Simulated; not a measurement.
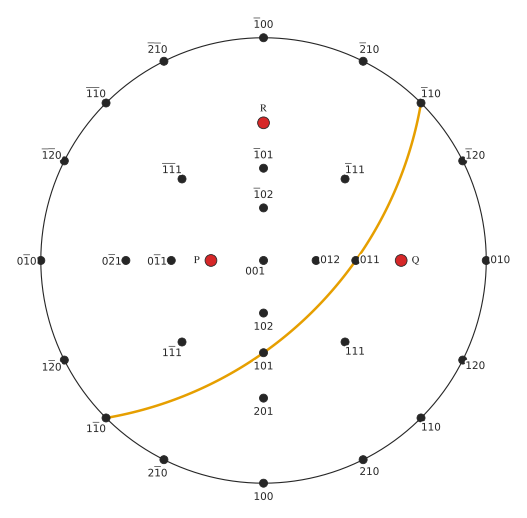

Crystal: BiSb, the geometry relaxed with the program, DFT PBE, scalar-relativistic, plane waves, PAW; the starting structure was generated, so it need not be a known form of this composition. Stereographic projection of plane normals (upper hemisphere) centred on (0 0 1). Geometry calculated from the standardised cell; symmetry tolerance 0.002 Å.

a = 3.889 Å, b = 3.889 Å, c = 3.889 Å, α = 90.00°, β = 90.00°, γ = 90.00°.

Q: Index the poles marked P, Q, R.

A: P is (0 −1 2), 26.6° from the centre; Q is (0 2 1), 63.4° from the centre; R is (−2 0 1), 63.4° from the centre.

Q: Which zone does the coloured great circle trace?

A: The zone [1 1 −1]: its poles satisfy h + k − l = 0.

Q: What is the angle between the normals of (−1 1 1) and (1 0 2), and what are their d_hkl = 1/|g|?

A: 75.0°; d = 2.245 Å and 1.739 Å.

Cost: the PBE cell relaxation behind this (2 atoms in its input) took 42 s of wall time on one thread of Intel Xeon at 2.8 GHz (Skylake/Cascade Lake), with a peak memory of 0.63 GiB. The host was shared, so the time is rough. The program was a development build.
